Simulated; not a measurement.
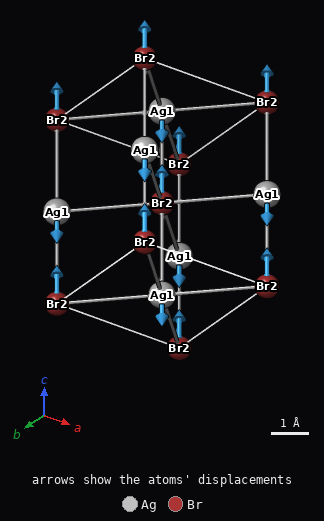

One vibrational mode of a crystal of AgBr (a generated structure) at the zone centre. The blue arrows give the relative displacements of the atoms. The picture is a ball-and-stick view of the conventional cell (2 times the calculation's cell), seen from a free direction. Lengths and directions refer to the drawn axes.

Computed with an electronic-structure code, DFT PBE, scalar-relativistic, plane waves, PAW.

Input file:
```yaml
crystal:
  lattice:
    - [-2.0654257768, 2.0654257768, 2.9195965186]
    - [2.0654257768, -2.0654257768, 2.9195965186]
    - [2.0654257768, 2.0654257768, -2.9195965186]
  atoms:
    - { symbol: Ag, position: [0.5, 0.5, 0.0] }
    - { symbol: Br, position: [0.0, 0.0, 0.0] }
basis:
  ecutwfc: 420
kpoints:
  mp_grid: { grid: [12, 12, 12] }
hamiltonian:
  xc: pbe
scf:
  occupations: { method: fixed }
output:
  eigenvalues: true
phonons:
  method: dfpt
  dielectric: true
  rigid_motions: translations
  eigenvectors: true
```

Run as
```bash
dft run input.yaml --threads 1 --pin off --max-ram 2560MiB --backend cpu --events-out ev --progress --plain --runs-dir out
```

Frequencies are those without the non-analytic (LO–TO) term.

Describe the mode and give its frequency.

This is the A₂u mode at 68 cm⁻¹, the highest optical level, infrared-active by symmetry. The Br sublattice moves against the Ag sublattice, along c; it stretches the shortest Ag–Br bonds (2.92 Å); the kinetic energy is shared as Br 57 %, Ag 43 %. Its infrared intensity is 1.2 (D/Å)²/amu.

Cost: the PBE phonon run behind this took 5.9 min (wall time) on one thread of Arm Neoverse V2, with a peak memory of 1.4 GiB. The host was shared, so the time is rough. The program was a development build.
